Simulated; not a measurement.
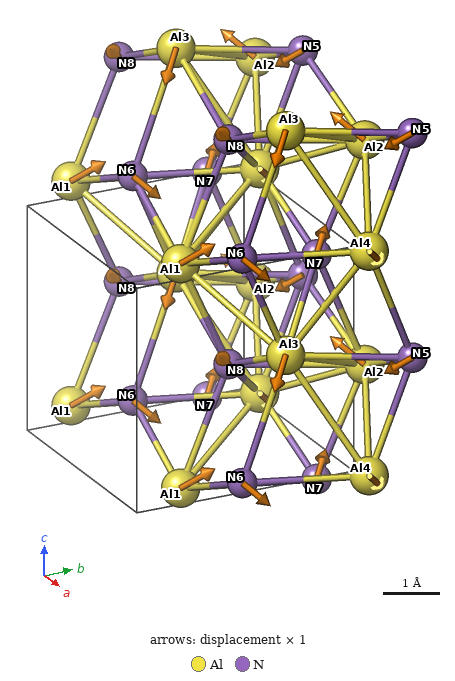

A relaxation of crystalline AlN (built on the FeSi (B20)_198 type) (coarse preliminary run). The starting structure is drawn; orange arrows show the displacements (the part carried along by the change of the cell is left out), at their true length.

Style: ball-and-stick. Shown: the cell of the calculation, repeated 2 × 1 × 2 with one cell outlined, from a free direction.

Case: FeSi (B20) type (P2_13, No. 198).

Computed with an electronic-structure code, DFT r2SCAN, scalar-relativistic, plane waves, PAW. (plane-wave cutoff 500 eV; k-point mesh 4 × 4 × 4; occupations gaussian; smearing width 0.1 eV; no spin polarisation; cell and atoms relaxed; force threshold 0.04 eV/Å; at most 70 steps)

Q: What happened in the run?

A: The largest moves relative to the cell, 0.81 Å, are those of Al1, Al2, Al3 and Al4. Al1 goes along [1 1 1]. Largest moves by element: Al 0.81 Å, N 0.66 Å. The drawn cell changes as follows: a = b = c 4.341 → 4.038 Å (−7.0 %); the volume changes by −19.5 %. Among the contacts that change: Al1–N5 2.176 → 3.497 Å, Al1–N6 2.443 → 2.019 Å, Al1–N6 (another image) 2.271 → 2.019 Å, Al1–Al2 2.660 → 2.855 Å. Near contacts open: Al1–N5 (2.18 → 3.50 Å), Al2–N6 (2.18 → 3.50 Å), Al3–N7 (2.18 → 3.50 Å), Al4–N8 (2.18 → 3.50 Å). Among the angles between lasting bonds that change: N5–Al3–N6 112.9° → 90.0°, Al2–N5–Al3 71.7° → 90.0°. The space group (tolerance 0.01 Å) goes from P2_13 (No. 198) to Fm-3m (No. 225). After 8 accepted moves (9 points after the start) the energy has fallen by 14.411 eV per cell of the calculation. Largest force component: 1.8 eV/Å at the start, 0.00013 eV/Å at the end. Pressure: −21.85 GPa at the start and −0.02 GPa at the end. The SCF was repeated once at an unchanged geometry on a basis and grid sized afresh for the cell, which shifted the energy by 3.4 meV per cell of the calculation at most.

Time and hardware: the r2SCAN cell relaxation behind this (8 atoms in its input) took 48 s (wall time) on one thread of Arm Neoverse V2, with a peak memory of 0.42 GiB. Command: `dft run input.yaml --threads 1 --pin off --max-ram 3072MiB --backend cpu --events-out ev --progress --plain --runs-dir out`. The host was shared, so the time is rough. The program was a development build.
